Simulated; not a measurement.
**Al: geometry relaxation**

The run: geometry relaxation of Al (2 atoms in the cell). Method and program: DFT PBE, scalar-relativistic, plane waves, PAW, no spin polarisation.

The structure was made by a generator, so it may or may not be a known phase. Figures and captions count atoms from 1; the log counts them from 0 in places.

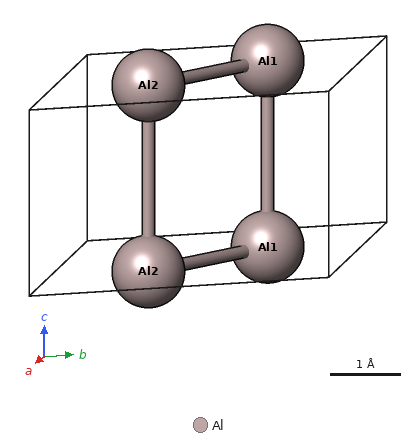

**Figure 1.** The starting structure (ball-and-stick view of the cell of the calculation, seen slightly off an axis; atoms are numbered from 1 in the order of the input).

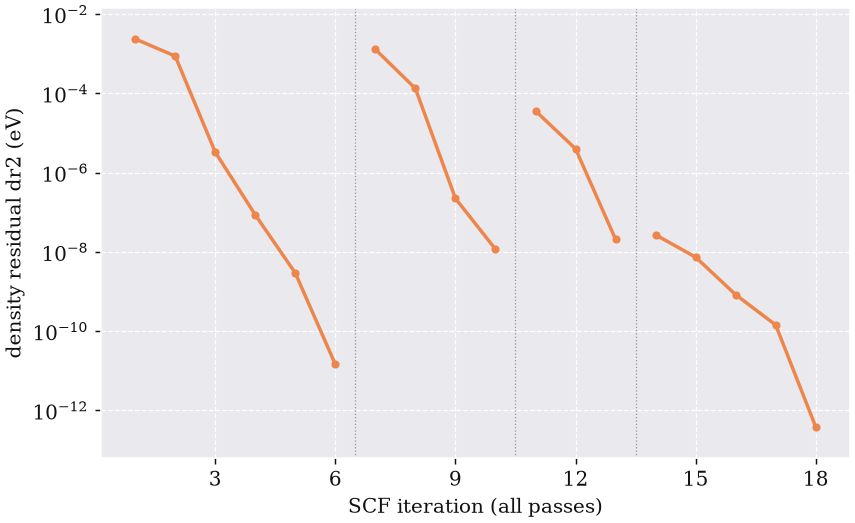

**Figure 2.** Convergence of the self-consistent field: density residual dr2 against the SCF iteration. The dotted lines part the SCF passes of the relaxation: geometry steps, rejected trials and re-solves on a re-selected basis. The passes take 6, 4, 3 and 5 iterations.

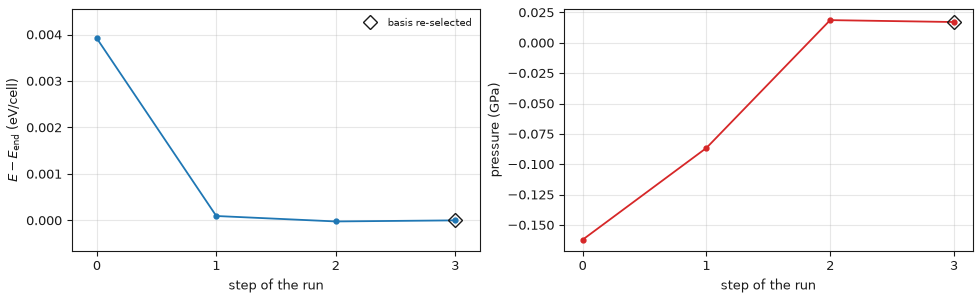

**Figure 3.** Progress of the relaxation, step by step (the first geometry is step 0 here and step 1 in the log).

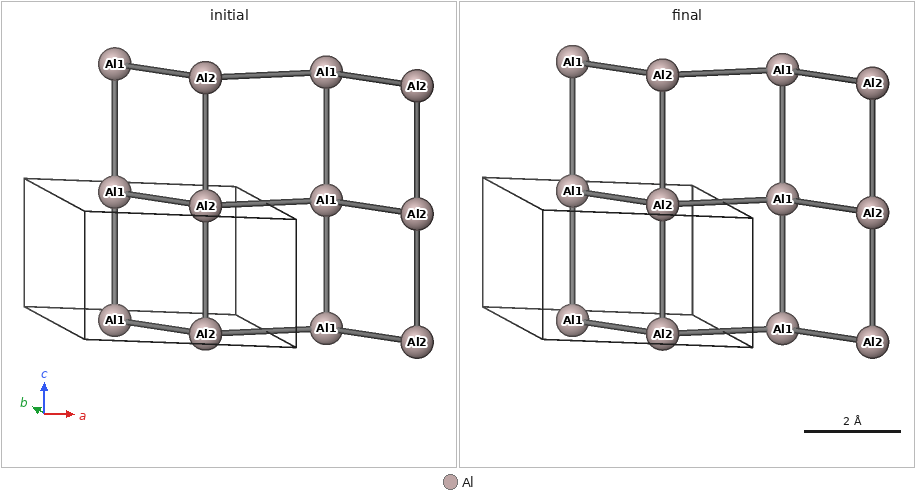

**Figure 4.** Before (left) and after (right) the relaxation, at one scale (ball-and-stick view of the cell of the calculation, repeated 2 × 1 × 2, seen slightly off an axis). The energy falls by 3.9 meV per cell of the calculation in 2 geometry steps. All forces vanish by symmetry, so only the cell relaxes. Pressure: −0.16 GPa at the start and 0.02 GPa at the end. The atoms keep their places relative to the cell (all moves are under 0.005 Å). The drawn cell changes as follows: a = b 4.580 → 4.545 Å (−0.8 %), c 2.727 → 2.754 Å (+1.0 %); the volume changes by −0.5 %. Among the contacts that change: Al1–Al1 2.727 → 2.754 Å, Al1–Al2 2.644 → 2.624 Å. The space group stays P6/mmm (No. 191). A last SCF at the same geometry on a re-selected plane-wave basis shifts the energy by +0.0 meV per cell of the calculation. (Atoms are counted from 1 in the order of the input.)

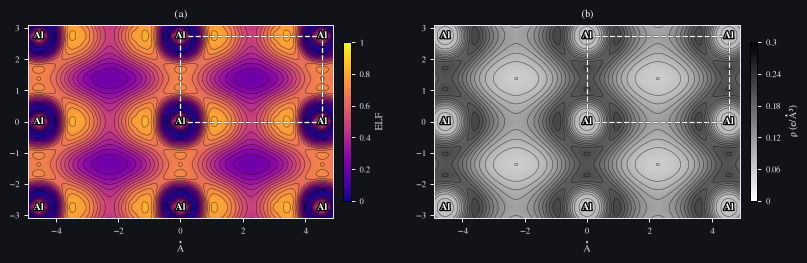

**Figure 5.** (a) electron localisation function; (b) valence electron density on the (100) plane of the conventional cell. Atoms in the plane: Al. Al–Al (2.75 Å): the density is about 0.2 e/Å³ at the midpoint; the ELF peaks at about 0.70 between the atoms. Away from the nuclei the density in this plane falls to 0.06 e/Å³ at its lowest. In a PAW calculation such maps are meaningful between the atoms, not at the nuclei.

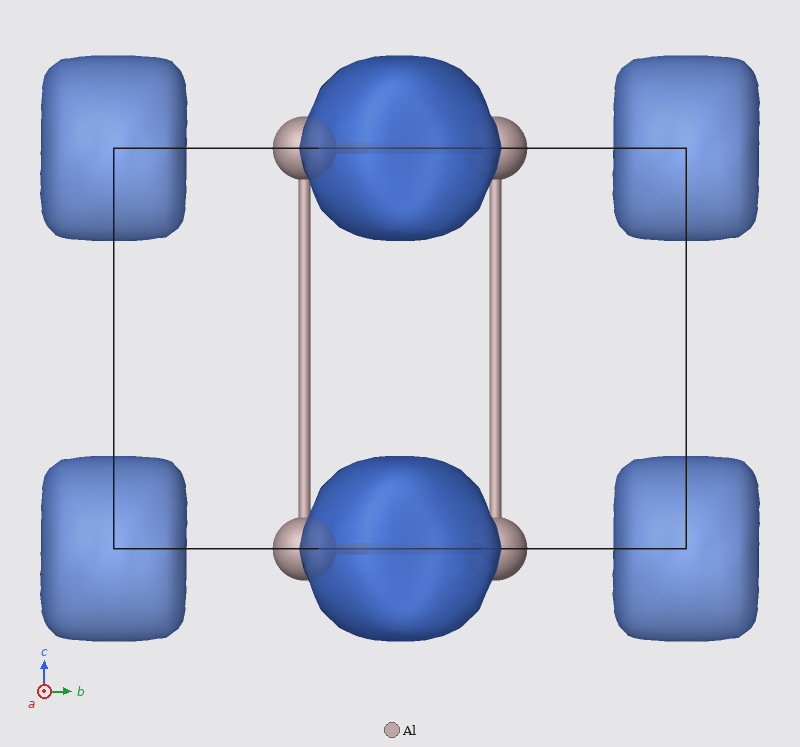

**Figure 6.** Isosurface of the ELF at 0.8 (blue), seen along the a axis. Core shells and regions of very low density are left out. Sticks mark near contacts. The outline is the cell set on symmetry axes. Profiles from the grid: Al–Al (2.62 Å): the ELF peaks at about 0.90 between the atoms, as expected for localised, shared-pair bonding. Al–Al (2.75 Å): the ELF peaks at about 0.70 between the atoms.

The input and output of the run follow.

### The input
```yaml
crystal:
  lattice:
    - [4.5801918925, 0.0, 0.0]
    - [-2.2900959463, 3.9665625331, 0.0]
    - [0.0, 0.0, 2.7269184597]
  atoms:
    - { symbol: Al, position: [0.3333333333, 0.6666666667, 0.0] }
    - { symbol: Al, position: [0.6666666667, 0.3333333333, 0.0] }
basis:
  ecutwfc: 420
kpoints:
  mp_grid: { grid: [15, 15, 20] }
hamiltonian:
  xc: pbe
scf:
  occupations: { method: gaussian, width: 0.1 }
output:
  forces: true
  stress: true
  eigenvalues: true
  write_density: true
  write_potential: true
  elf: true
  volumetric_format: npy
relax:
  adjacent_minimum: "off"
  f_tol: 0.01
  max_steps: 80
  cell: { stress_tol: 0.05 }
```

Launch command:
```bash
dft run input.yaml --threads 1 --pin off --max-ram 2048MiB --backend cpu --events-out ev --progress --plain --runs-dir out
```

### Log
```
Engine: dft, x86_64-unknown-linux-gnu
Pseudopotentials: kind: paw
Pseudopotential: Al, paw, valence charge 3, recommended cutoff 420 eV (normal), Al.paw
Functional definition: PBE
  parameter kappa = 0.804
  parameter beta = 0.06672455060314922
  exchange = pbe_x(kappa = kappa, mu = beta*pi^2/3)
  correlation = pbe_c(beta = beta)
Crystal: 2 atoms, lattice volume = 49.542 Å³
Basis set: ecut = 420 eV, 951 PW (Γ), exchange–correlation on 64×64×40 points (8 copies of the dense FFT grid, shifted against one another)
Bands: 7, of which v1, the nominal top of the filled ones, is band 3 counted from 1 (2 counted from 0)
Symmetry: 24 space group operations
Space group: P6/mmm (ITA 191), of the structure as read, at distance tolerance 3.7e-5 Å
k-points: 297 of 4500
Non-local potential: Al, projectors of the file, l = 0: 2, l = 1: 2, l = 2: 1
PAW form: soft (Blöchl's): semilocal exchange-correlation on the pseudo side does not see the compensation charge
PAW one-centre angular grid: Al, 110 points (default); XC on 64 Gauss nodes
Initial density: superposition of atomic densities (neutral atoms: chi_scale 0, normalization atom), corrected by the library's trained network
Initial wavefunctions: pseudopotential atomic-orbital guess
Functional: x = pbe(κ = 0.804, μ = 0.2195149727645171), c = pbe(β = 0.06672455060314922)
SCF iter   1: F=—  HF=-1074.007384 eV  |F-HF|=—  |Δ(HF+E_count)|=         —  Δρ=1.90e-3  dr2=2.37e-3  ethr=1.77e-3  ⟨swp⟩=5.3  Hψ=18507  notcnv=0
preconditioner: auto → none  [metal: Δε(μ)=0.029 eV  Ē_g=7.309 eV  σ=0.100 eV  W_gap=0.16  n_scr=6 (ndim 8)  ℏωp=12.9 eV  f_vac=0.000  D(μ)=0.77/eV (n_scr^D=6)  sad-step TF]
SCF iter   2: F=—  HF=-1074.007297 eV  |F-HF|=—  |Δ(HF+E_count)|=   8.72e-5  Δρ=1.13e-3  dr2=8.74e-4  ethr=3.95e-5  ⟨swp⟩=1.2  Hψ=4545  notcnv=0
SCF iter   3: F=—  HF=-1074.007260 eV  |F-HF|=—  |Δ(HF+E_count)|=   3.73e-5  Δρ=6.80e-5  dr2=3.30e-6  ethr=1.46e-5  ⟨swp⟩=2.1  Hψ=2838  notcnv=0
SCF iter   4: F=—  HF=-1074.007301 eV  |F-HF|=—  |Δ(HF+E_count)|=   4.16e-5  Δρ=1.33e-5  dr2=8.60e-8  ethr=5.50e-8  ⟨swp⟩=2.3  Hψ=2959  notcnv=0
iter 5 did not close the SCF: its close was put off for the readings that it lacked (scf_convergence_deferred on its scf_iter line)
SCF iter   5: F=-1074.007301 eV  HF=-1074.007301 eV  |F-HF|=4.05e-9  |Δ(HF+E_count)|=   2.62e-7  Δρ=2.02e-6  dr2=2.93e-9  ethr=1.43e-9  ⟨swp⟩=2.2  Hψ=2906  notcnv=0
SCF iter   6: F=-1074.007301 eV  HF=-1074.007301 eV  |F-HF|=3.91e-11  |Δ(HF+E_count)|=   5.25e-9  Δρ=1.74e-7  dr2=1.45e-11  ethr=4.89e-11  ⟨swp⟩=5.2  Hψ=9610  notcnv=0
SCF 1 converged in 6 iterations: F = -1074.007301 eV  dr2 = 1.45e-11
  greatest PAW one-centre occupation: 0.482 electrons in one spin orbital (limit 2), on the Al atom at site 1 (counted from 0), in its partial waves of l = 0
relax step   1: F+E_penalty+E_count = -1074.00730145 eV  Δ(F+E_penalty+E_count) = +0.000e0 eV  max|allowed force component| = 1.156e-16 eV/Å  Δτ_max = 0.0000 Å  P = -0.162 GPa  Ω = 49.542 Å³  (6 SCF iters, accepted)
Crystal: 2 atoms, lattice volume = 49.394 Å³
Initial density: handed on by an earlier stage of this run
Initial wavefunctions: those handed on with the density
iter 1 solved again at ethr=1.95e-5 eV; its pass at ethr=3.10e-3 eV (dr2=1.17e-3 eV) is discarded
SCF iter   1: F=—  HF=-1074.011493 eV  |F-HF|=—  |Δ(HF+E_count)|=         —  Δρ=1.33e-3  dr2=1.29e-3  ethr=1.95e-5  ⟨swp⟩=1.8  Hψ=19489  notcnv=0
preconditioner: auto → none  [metal: Δε(μ)=0.021 eV  Ē_g=7.316 eV  σ=0.100 eV  W_gap=0.12  n_scr=6 (ndim 8)  ℏωp=12.9 eV  f_vac=0.000  D(μ)=0.79/eV (n_scr^D=6)]
SCF iter   2: F=—  HF=-1074.011111 eV  |F-HF|=—  |Δ(HF+E_count)|=   3.82e-4  Δρ=4.44e-4  dr2=1.33e-4  ethr=1.95e-5  ⟨swp⟩=1.0  Hψ=2079  notcnv=0
SCF iter   3: F=—  HF=-1074.011122 eV  |F-HF|=—  |Δ(HF+E_count)|=   1.10e-5  Δρ=1.91e-5  dr2=2.24e-7  ethr=2.21e-6  ⟨swp⟩=1.6  Hψ=2524  notcnv=0
SCF iter   4: F=-1074.011123 eV  HF=-1074.011122 eV  |F-HF|=1.25e-8  |Δ(HF+E_count)|=   1.96e-7  Δρ=4.53e-6  dr2=1.17e-8  ethr=3.33e-9  ⟨swp⟩=9.0  Hψ=14462  notcnv=0
SCF 2 converged in 4 iterations: F = -1074.011123 eV  dr2 = 1.17e-8
relax step   2: F+E_penalty+E_count = -1074.01112251 eV  Δ(F+E_penalty+E_count) = -3.821e-3 eV  max|allowed force component| = 6.014e-17 eV/Å  Δτ_max = 0.0000 Å  P = -0.087 GPa  Ω = 49.394 Å³  energy of the carried Pulay correction = +2.028e-5 eV  (4 SCF iters, dr2 threshold 2.00e-7 eV, accepted)
Crystal: 2 atoms, lattice volume = 49.276 Å³
iter 1 solved again at ethr=5.39e-7 eV; its pass at ethr=3.10e-3 eV (dr2=3.24e-5 eV) is discarded
SCF iter   1: F=—  HF=-1074.011200 eV  |F-HF|=—  |Δ(HF+E_count)|=         —  Δρ=2.33e-4  dr2=3.62e-5  ethr=5.39e-7  ⟨swp⟩=2.3  Hψ=18779  notcnv=0
preconditioner: auto → none  [metal: Δε(μ)=0.014 eV  Ē_g=7.325 eV  σ=0.100 eV  W_gap=0.08  n_scr=6 (ndim 8)  ℏωp=13.0 eV  f_vac=0.000  D(μ)=0.79/eV (n_scr^D=6)]
SCF iter   2: F=—  HF=-1074.011241 eV  |F-HF|=—  |Δ(HF+E_count)|=   4.14e-5  Δρ=8.09e-5  dr2=4.00e-6  ethr=5.39e-7  ⟨swp⟩=1.0  Hψ=2079  notcnv=0
SCF iter   3: F=-1074.011240 eV  HF=-1074.011240 eV  |F-HF|=6.38e-9  |Δ(HF+E_count)|=   1.09e-6  Δρ=5.91e-6  dr2=2.08e-8  ethr=1.42e-9  ⟨swp⟩=6.9  Hψ=10810  notcnv=0
SCF 3 converged in 3 iterations: F = -1074.011240 eV  dr2 = 2.08e-8
relax step   3: F+E_penalty+E_count = -1074.01123997 eV  Δ(F+E_penalty+E_count) = -1.175e-4 eV  max|allowed force component| = 1.295e-16 eV/Å  Δτ_max = 0.0000 Å  P = +0.019 GPa  Ω = 49.276 Å³  energy of the carried Pulay correction = +4.565e-5 eV  (3 SCF iters, dr2 threshold 8.52e-8 eV, accepted)
Initial wavefunctions: pseudopotential atomic-orbital guess (no wavefunctions were taken with the density)
iter 1 solved again at ethr=3.29e-8 eV; its pass at ethr=3.10e-3 eV (dr2=1.97e-6 eV) is discarded
SCF iter   1: F=—  HF=-1074.011166 eV  |F-HF|=—  |Δ(HF+E_count)|=         —  Δρ=1.27e-5  dr2=2.70e-8  ethr=3.29e-8  ⟨swp⟩=3.2  Hψ=24832  notcnv=0
SCF iter   2: F=—  HF=-1074.011217 eV  |F-HF|=—  |Δ(HF+E_count)|=   5.18e-5  Δρ=6.26e-6  dr2=7.36e-9  ethr=4.50e-10  ⟨swp⟩=2.0  Hψ=2984  notcnv=0
SCF iter   3: F=—  HF=-1074.011217 eV  |F-HF|=—  |Δ(HF+E_count)|=   4.16e-8  Δρ=1.27e-6  dr2=8.34e-10  ethr=1.23e-10  ⟨swp⟩=2.0  Hψ=2972  notcnv=0
SCF iter   4: F=—  HF=-1074.011217 eV  |F-HF|=—  |Δ(HF+E_count)|=  4.22e-10  Δρ=4.88e-7  dr2=1.43e-10  ethr=1.39e-11  ⟨swp⟩=1.8  Hψ=2521  notcnv=0
SCF iter   5: F=-1074.011217 eV  HF=-1074.011217 eV  |F-HF|=9.09e-13  |Δ(HF+E_count)|=  9.09e-12  Δρ=3.65e-8  dr2=3.83e-13  ethr=1.00e-12  ⟨swp⟩=4.1  Hψ=8324  notcnv=0
SCF 4 converged in 5 iterations: F = -1074.011217 eV  dr2 = 3.83e-13
relax step   4: F+E_penalty+E_count = -1074.01121748 eV  Δ(F+E_penalty+E_count) = +2.249e-5 eV  max|allowed force component| = 6.476e-17 eV/Å  Δτ_max = 0.0000 Å  P = +0.017 GPa  Ω = 49.276 Å³  stress off target by 2.70e-2 GPa  SCF on the basis re-selected at this cell (its energy is not comparable with the rows above)  (5 SCF iters)
basis re-selected at this cell: Δ(F+E_penalty+E_count) = +2.249e-5 eV, ΔP = -0.002 GPa vs the last step (what re-selecting the basis moved, of the pressure what is left beyond the Pulay correction that the steps carried, after the strain that the cell walked since its last selection, with what the two solves' SCF thresholds leave and, on support functions, any second-order correction that the steps lacked; it is no measure of the basis error at this ecutwfc). This SCF's stress stands 2.70e-2 GPa from its target on what of the cell is left free (relax.cell.stress_tol is 5.00e-2 GPa) and its largest allowed force component is 6.48e-17 eV/Å (relax.f_tol is 1.00e-2 eV/Å): within both
SCF converged after 5 iterations
Free energy (F): -1074.011217 eV
Harris-Foulkes:  -1074.011217 eV  (|F-HF|=9.09e-13)
Internal energy: -1074.007280 eV  (E = F + TS)
E sigma→0 (E₀):  -1074.009249 eV
Entropy (-TS):   -0.003938 eV (-1.969 meV/atom)
Fermi energy:    3.926982 eV
--- Per-component energies (eV) ---
  E_band       = 1.786439
  E_kinetic    = 41.000404
  E_local      = -11.353936  (includes V_loc(G=0)·N_el)
  E_nonlocal   = 21.971936
  E_hartree    = 5.951509
  E_xc         = -76.760515
  E_vxc        = -54.243588  (∫ρ·V_xc dr)
  E_paw        = -934.836424  (= ΣΔE_a)
  E_vpaw       = -7.491390  (= ΣTr[D̂ρ^β])
  E_aug_tail   = -0.000004  (compensation charges beyond the density's cutoff)
  E_ewald      = -119.980250
  E_smearing   = -0.003938  (= −TS)
  E_closure    = 0.000000  (closes the sum)
  Σ components = -1074.011217   (vs F -1074.011217, Δ=0.00e0)
--- Forces (eV/Å), atoms counted from 1 ---
  atom   1  Al    -0.00000000    -0.00000000     0.00000000
  atom   2  Al     0.00000000     0.00000000     0.00000000
  max |Σ_I F_I| component: 9.25e-18 eV/Å
--- Stress (GPa, compression-positive) ---
        0.026986       0.000000       0.000000
        0.000000       0.026986       0.000000
        0.000000       0.000000      -0.002759
  P = ⅓ Tr σ = 0.0171 GPa (0.171 kbar)
--- Band table (eV; the first three rows and the last of 297) ---
  k-point 0: bands = ["-4.8649", "3.0592", "3.0592", "3.3664", "6.1326", "6.1326", "9.3895"]
  k-point 1: bands = ["-4.8166", "3.1020", "3.1020", "3.4126", "6.1774", "6.1774", "9.3619"]
  k-point 2: bands = ["-4.6719", "3.2301", "3.2301", "3.5503", "6.3118", "6.3118", "9.1005"]
  k-point 296: bands = ["1.8304", "1.8304", "2.4755", "2.4755", "4.1388", "6.6235", "11.5774"]
--- Relaxed structure (3 steps of the walk, 3 accepted, 1 SCFs on fresh bases) ---
  F+E_penalty+E_count = -1074.01121748 eV   max|allowed force component| = 6.476e-17 eV/Å   (the final SCF, on the basis selected at the relaxed cell)
  cell:  # Å, volume = 49.2758 Å³
    - [4.545452690173315, 2.864857509089844e-11, 0.0]
    - [-2.272726345111468, 3.936477501376084, 0.0]
    - [0.0, 0.0, 2.753904568318156]
  atoms:
    - { symbol: Al, position: [0.3333333333333333, 0.6666666666666666, 0.0] }
    - { symbol: Al, position: [0.6666666666666666, 0.3333333333333333, 0.0] }
```

### Trajectory as extended XYZ (Å, eV, eV/Å), 4 frames, from step=1 to step=4
```
2
Lattice="4.5802 0.0000 0.0000 -2.2901 3.9666 0.0000 0.0000 0.0000 2.7269" Properties=species:S:1:pos:R:3:forces:R:3 step=1 energy=-1074.00730 pressure_GPa=-0.16
Al    0.0000    2.6444    0.0000    0.0000   0.0000   0.0000
Al    2.2901    1.3222    0.0000    0.0000   0.0000   0.0000
2
Lattice="4.5530 0.0000 0.0000 -2.2765 3.9430 0.0000 0.0000 0.0000 2.7514" Properties=species:S:1:pos:R:3:forces:R:3 step=2 energy=-1074.01112 pressure_GPa=-0.09
Al    0.0000    2.6287    0.0000    0.0000   0.0000   0.0000
Al    2.2765    1.3143    0.0000    0.0000   0.0000   0.0000
2
Lattice="4.5455 0.0000 0.0000 -2.2727 3.9365 0.0000 0.0000 0.0000 2.7539" Properties=species:S:1:pos:R:3:forces:R:3 step=3 energy=-1074.01124 pressure_GPa=0.02
Al    0.0000    2.6243    0.0000    0.0000   0.0000   0.0000
Al    2.2727    1.3122    0.0000    0.0000   0.0000   0.0000
2
Lattice="4.5455 0.0000 0.0000 -2.2727 3.9365 0.0000 0.0000 0.0000 2.7539" Properties=species:S:1:pos:R:3:forces:R:3 step=4 energy=-1074.01122 pressure_GPa=0.02
Al    0.0000    2.6243    0.0000    0.0000   0.0000   0.0000
Al    2.2727    1.3122    0.0000    0.0000   0.0000   0.0000
```

### Key numbers

| quantity | value |
| --- | --- |
| outcome | converged |
| space group (tolerance 0.01 Å) | P6/mmm (191) |
| electrons treated | 6 |
| free energy | −1074.0112 eV |
| Fermi energy | 3.927 eV |
| gap on the k-point mesh | none (metallic) |
| pressure | 0.02 GPa |
| final volume | 49.28 Å³ |
| largest force (length of the vector) at the end | under 0.001 eV/Å |
| final cell | a = 4.545 Å, b = 4.545 Å, c = 2.754 Å, α = 90.00°, β = 90.00°, γ = 120.00° |
| hardware | 1 thread of Intel Xeon (Granite Rapids), 64 GiB of memory available, shared host |
| wall time | 14 s |
| peak memory | 0.48 GiB |
